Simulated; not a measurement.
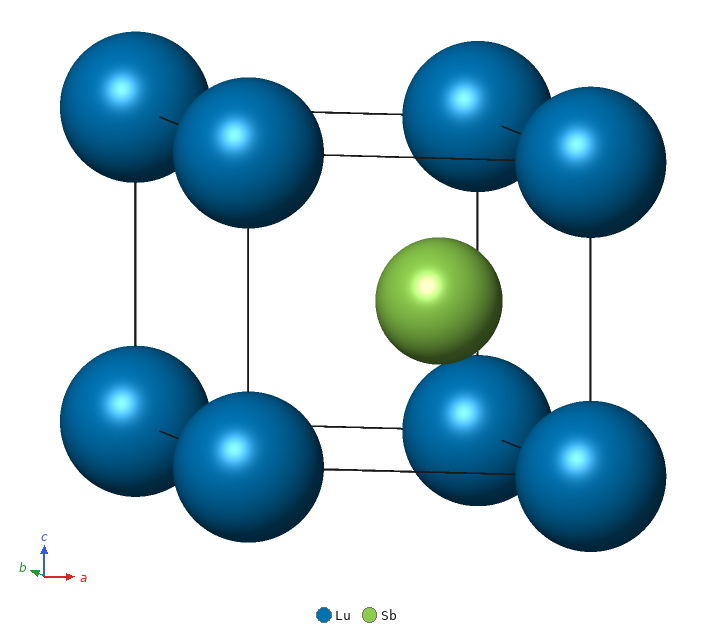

Shown here is a spheres-only view of the crystal, taken slightly off an axis. The edges of the conventional unit cell are marked.

LuSb, tungsten carbide (WC) type, space group P-6m2 (No. 187), a = 4.206 Å, b = 4.206 Å, c = 3.823 Å, α = 90.00°, β = 90.00°, γ = 120.00°. The cell started as a structure type filled with these elements by a generator (whether the compound takes this form wasn't checked). Earlier steps of the study, as a rule a relaxation of our own, may have changed the cell and positions, so they can lie some per cent off the listed ones. A calculation with the program used it as input.

This one geometry was computed with an electronic-structure code (DFT, plane waves, PAW) at five levels of theory: PBE with spin-orbit coupling, LDA, PBE, r2SCAN and PBEsol.

Which level gives the highest pressure at this volume, and what does that say about its equilibrium volume?

Highest: PBE with spin-orbit coupling (-0.2 GPa) and PBE (0.0 GPa), which points to the largest equilibrium volume. Lowest, with the smallest volume: LDA (-4.8 GPa). Levels within 0.5 GPa of each other can't be told apart.

How does the band gap change with the level of theory?

All levels give a metal.

Collect the results in a table.

| level | cutoff (eV) | k-mesh of the run's cell | gap (eV) | pressure (GPa) |
| --- | --- | --- | --- | --- |
| PBE with spin-orbit coupling | 420 | 10×10×8 | metal | -0.2 |
| LDA | 420 | 10×10×8 | metal | -4.8 |
| PBE | 420 | 10×10×8 | metal | 0.0 |
| r2SCAN | 500 | 10×10×8 | metal | -0.6 |
| PBEsol | 420 | 10×10×8 | metal | -2.7 |

Gaps are taken on the k-mesh or band path of each run.

Wall-clock times with 2 atoms in the input: LDA single point, 6.5 s; PBEsol single point, 6.5 s; r2SCAN single point, 15 s; PBE single point, 30 s; PBE single point with spin-orbit coupling, 43 s. They ran on 2 threads of Arm Neoverse V2. Launch command: `dft run input.yaml --threads 2 --pin off --max-ram 2662MiB --backend cpu --events-out ev --progress --plain --runs-dir out`. Each time covers all that its run computed. The hosts were shared with other jobs. The program was a development build.
